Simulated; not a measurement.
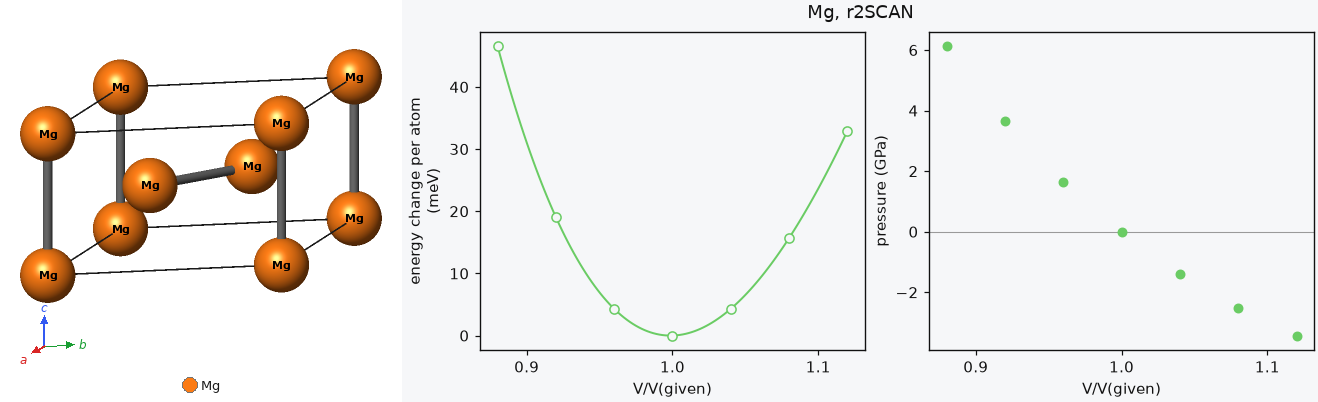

Plotted: energy change per atom and pressure against V/V(given) for Mg, space group P6/mmm (No. 191). The conventional cell is drawn beside the plot.

Starting cell:
```yaml
crystal:
  lattice:
    - [5.07829, 0.00000, 0.00000]
    - [-2.53914, 4.39792, 0.00000]
    - [0.00000, 0.00000, 3.06879]
  atoms:
    - { symbol: Mg, position: [0.00000, 0.00000, 0.00000] }
    - { symbol: Mg, position: [0.33333, 0.66667, 0.50000] }
    - { symbol: Mg, position: [0.66667, 0.33333, 0.50000] }
```

Method: plane-wave DFT, scalar-relativistic PAW made under PBE with cores redone for the functional, no dispersion; the given relaxed cell is scaled uniformly, energy at zero smearing counts from the unscaled cell, pressure at the given Fermi-Dirac smearing is positive in compression. Level: r2SCAN, no spin polarisation.

- wave cutoff: 500 eV
- smearing width: 0.1 eV
- k mesh: 8×8×12

V(given) is 22.85 Å³/atom.

### How stiff is the solid, and where is its volume at rest?

A third-order Birch–Murnaghan fit gives V0 = 22.82 Å³/atom, B0 = 37.8 GPa and B′ = 3.9.

### Read off the course of the pressure.

It falls from 6.13 GPa at V/V(given) 0.88 to −3.43 GPa at 1.12, and changes sign near 1.00.

Timing: 7 timed runs behind this (r2SCAN equation of state; inputs of 3 atoms) needed 12 to 20 s of wall time each (median 15 s), on one thread of Intel Xeon Platinum 8259CL (Skylake/Cascade Lake). Launch command: `dft run input.yaml --threads 1 --pin off --max-ram 3584MiB --backend cpu --events-out ev --progress --plain --runs-dir out`. The hosts were shared, and the program was a development build.
